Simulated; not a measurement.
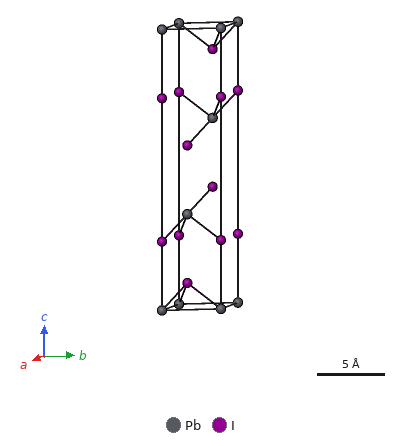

**Figure 1.** The structure (ball-and-stick view of the cell 3 times as large as that of the calculation, set on its symmetry axes, seen slightly off an axis). Near neighbours in the crystal (not all of them lie inside the picture): Pb has 6 I at 3.24 Å; I has 3 Pb at 3.24 Å.

# Run report: PbI2, single-point calculation

System: PbI2 (3 atoms in the cell).
Method: DFT, b3pw, plane waves, PAW.

The structure was built on a prototype by a generator. The geometry comes from this level: r2scan-rvv10.

The input
```yaml
crystal:
  lattice:
    - [2.2816538939, 1.3173134899, 7.0812613094]
    - [-2.2816538939, 1.3173134899, 7.0812613094]
    - [0.0, -2.6346269797, 7.0812613094]
  atoms:
    - { symbol: Pb, position: [0.0, 0.0, 0.0] }
    - { symbol: I, position: [0.2449062256, 0.2449062256, 0.2449062256] }
    - { symbol: I, position: [0.7550937744, 0.7550937744, 0.7550937744] }
kpoints:
  mp_grid: { grid: [4, 4, 4] }
hamiltonian:
  xc: b3pw
scf:
  occupations: { method: fixed }
  n_extra_bands: 4
output:
  forces: true
  stress: true
  eigenvalues: true
```

Hardware: 4 threads of Arm Neoverse V1, 24 GiB of memory available, shared host.

Launched with:
```bash
dft run input.yaml --threads 4 --pin off --max-ram 3686MiB --backend cpu --events-out ev --progress --plain --runs-dir out
```

Output
```
Error: YAML parse error: error: line 13 column 7: hamiltonian.xc: unknown variant `b3pw`, expected one of `lda`, `lda-pw`, `pw92`, `pbe`, `pbesol`, `rpbe`, `revpbe`, `blyp`, `pbe0`, `revpbe0`, `b3lyp`, `b3lyp5`, `hse06`, `wpbeh`, `hiss`, `lc_wpbe`, `cam_b3lyp`, `hf`, `r2scan`, `r2scanh`, `r2scan0`, `r2scan50`
  --> <input>:13:7
   |
11 |   mp_grid: { grid: [4, 4, 4] }
12 | hamiltonian:
13 |   xc: b3pw
   |       ^ hamiltonian.xc: unknown variant `b3pw`, expected one of `lda`, `lda-pw`, `pw92`, `pbe`, `pbesol`, `rpbe`, `revpbe`, `blyp`, `pbe0`, `revpbe0`, `b3lyp`, `b3lyp5`, `hse06`, `wpbeh`, `hiss`, `lc_wpbe`, `cam_b3lyp`, `hf`, `r2scan`, `r2scanh`, `r2scan0`, `r2scan50`
14 | scf:
15 |   occupations: { method: fixed }
   |
```

What the run reported

```csv
quantity,value
outcome,refused by the program
space group (tolerance 0.01 Å),R-3m (166)
```

Diagnosis

Some settings of this run were drawn to be unusual or wrong. The program refused the input: “YAML parse error: error: line 13 column 7: hamiltonian.xc: unknown variant `b3pw`, expected one of `lda`, `lda-pw`, `pw92`, `pbe`, `pbesol`, `rpbe`, `revpbe`, `blyp`, `pbe0`, `revpbe0`, `b3lyp`, `b3lyp5`, `hse06`, `wpbeh`, `hiss`, `lc_wpbe`, `cam_b3lyp`, `hf`, `r2scan`, `r2scanh`, `r2scan0`, `r2scan50` --> …”

Run time: the run behind this (3 atoms in its input) lasted 0.01 s of wall time on 4 threads of Arm Neoverse V1. The machine was shared with other jobs. The program was a development build.
